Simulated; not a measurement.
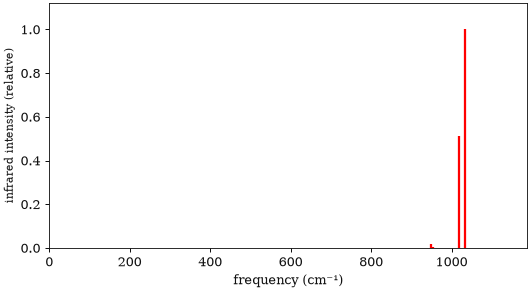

The plot gives the computed infrared spectrum of the zone-centre phonons. The spectrum is scaled to its strongest line. These are zero-field (TO) frequencies; inactive modes don't show.

Calculation: infrared-active and silent optical phonons at the zone centre of an insulator with atoms at rest in the given cell, intensity summed over the level, zero macroscopic field, imaginary frequencies are negative; PAW. Level: PBE, no spin polarisation.

For which of these solids was it computed?
A. Al₃GaAs₄, P-43m (No. 215), 23.6 Å³/atom
B. BeH₂, P1 (No. 1), 9.4 Å³/atom
C. BN, P6_3mc (No. 186), 6.0 Å³/atom

Answer. C, BN: strongest line at 1034.3, highest clear line at 1034.3 cm⁻¹. The others give: Al₃GaAs₄, strongest line at 339.7, highest clear line at 362.8 cm⁻¹; BeH₂, strongest line at 1604.2, highest clear line at 1926.3 cm⁻¹.

For Al₃GaAs₄, limits of the calculation: response not fully shown to be converged on the k mesh.

Timing: 3 timed runs behind this (PBE phonon) needed 3.5 to 7.8 min of wall time each, on 1 to 4 threads of various Arm Neoverse and Intel Xeon processors. The hosts were shared, and the program was a development build.
